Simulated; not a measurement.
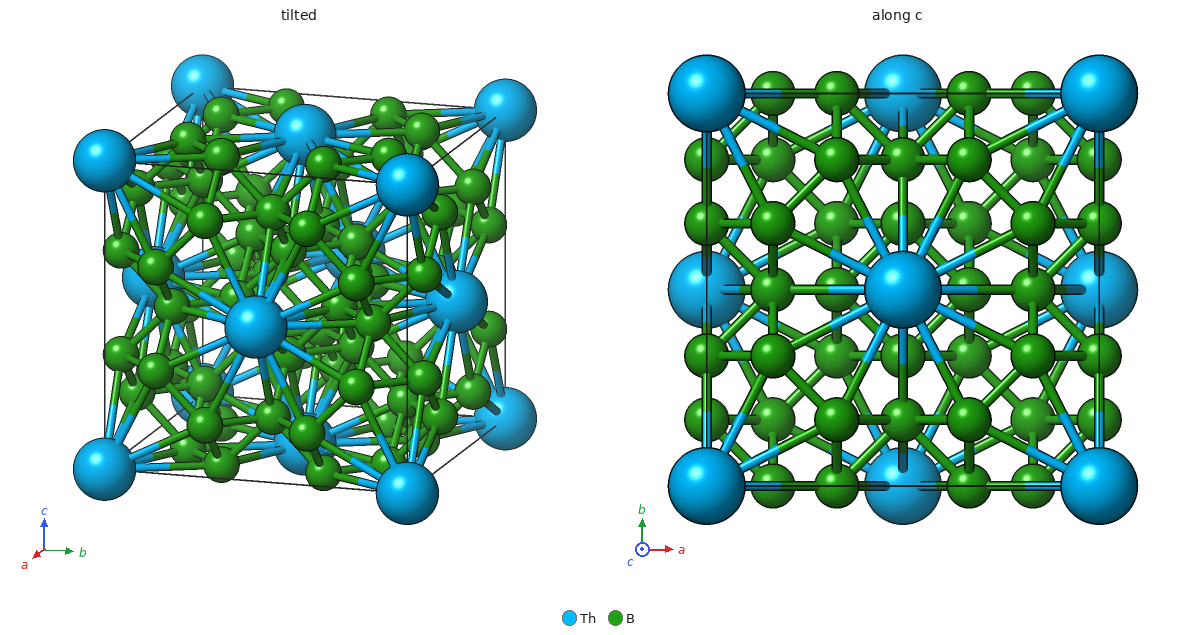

A ball-and-stick rendering, viewed slightly off an axis and along the c axis. The conventional unit cell is drawn as a box.

ThB12, space group Fm-3m (No. 225), a = 7.598 Å, b = 7.598 Å, c = 7.598 Å, α = 90.00°, β = 90.00°, γ = 90.00°. The structure comes from a structure type filled with these elements by a generator (whether the compound takes this form wasn't checked). Earlier steps of the study may have refined or changed the cell and positions. It was run through an electronic-structure code as a DFT input.

This one geometry was computed with an electronic-structure code (DFT, plane waves, PAW) at five levels of theory: r2SCAN, LDA, PBE, PBE with spin-orbit coupling and PBEsol.

Which level gives the highest pressure at this volume, and what does that say about its equilibrium volume?

Highest: r2SCAN (0.2 GPa), PBE (0.1 GPa) and PBE with spin-orbit coupling (0.0 GPa), which points to the largest equilibrium volume. Lowest, with the smallest volume: LDA (-8.1 GPa). Levels within 0.5 GPa of each other can't be told apart.

How does the band gap change with the level of theory?

All levels give a metal.

Collect the results in a table.

| level | cutoff (eV) | k-mesh of the run's cell | gap (eV) | pressure (GPa) |
| --- | --- | --- | --- | --- |
| r2SCAN | 500 | 6×6×6 | metal | 0.2 |
| LDA | 420 | 6×6×6 | metal | -8.1 |
| PBE | 420 | 6×6×6 | metal | 0.1 |
| PBE with spin-orbit coupling | 420 | 6×6×6 | metal | 0.0 |
| PBEsol | 420 | 6×6×6 | metal | -3.3 |

Gaps are taken on the k-mesh, the band path or extra points of each run.

Wall-clock times with 13 atoms in the input: LDA single point, 6.3 s; PBEsol single point, 7.3 s; PBE single point, 13 s; r2SCAN single point, 14 s; PBE single point with spin-orbit coupling, 23 s. They ran on 8 threads (processor not recorded). Each time covers all that its run computed. The program was a development build.
